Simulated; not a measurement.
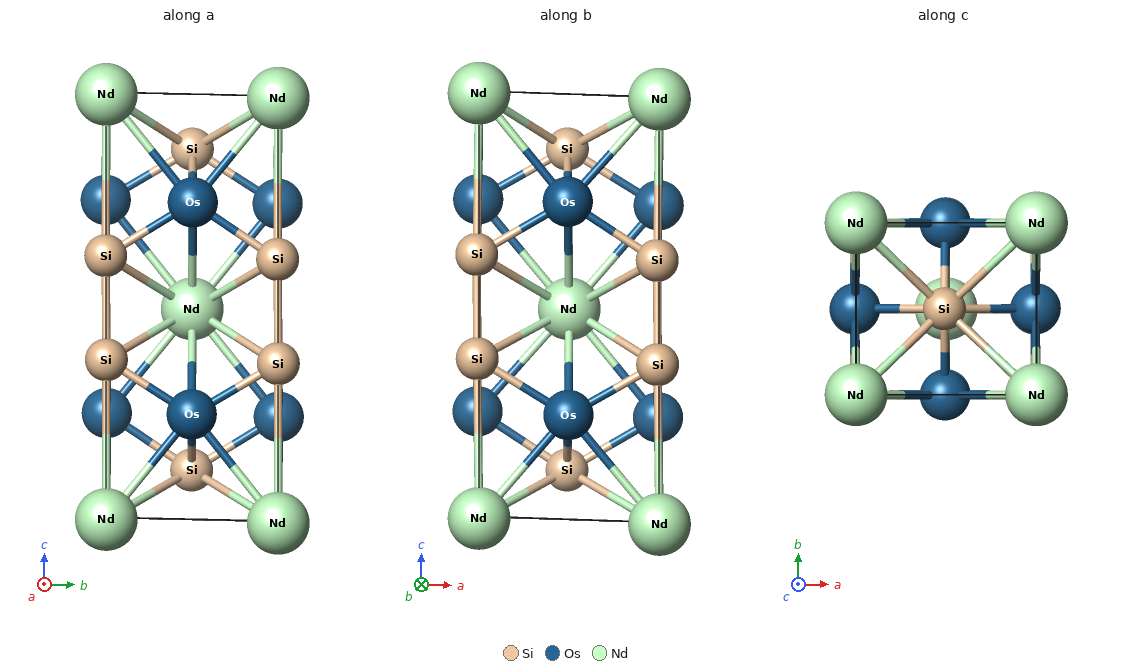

An orthographic ball-and-stick view of the structure, along the a axis, along the b axis and along the c axis. The frame is the drawn cell (a repeat of the simulation cell); atoms at its boundary are shown with their periodic copies.

Cell dimensions are a = 4.277 Å, b = 4.073 Å, c = 10.076 Å, α = 91.27°, β = 91.92°, γ = 89.99°.

The composition is NdSi$_{2}$Os$_{2}$.

What are the neighbours of Nd?

Each Nd has ten Si and eight Os (about 3.1 to 3.8 Å to Si, 3.2 to 3.4 Å to Os). Not all metal-metal contacts are counted.

What is the topology of the bonding, in broad terms?

The bonds build a three-dimensional framework.

What structure would it have without the distortion?

It is a distorted form of a body-centred tetragonal structure, space group I4/mmm (No. 139) within 0.45 Å: ThCr₂Si₂ type.

This is a known structure type with the cell strained and the atoms shaken on purpose, not relaxed. The program was used for an electronic-structure calculation on it.

At this level of theory the cell isn't at rest (force components up to 1.6 eV/Å), so its distances can differ from those at equilibrium, the more so the softer the solid.

The run behind this (5 atoms in its input) took 3 min (wall time) on one thread (processor not recorded). The program was a development build.
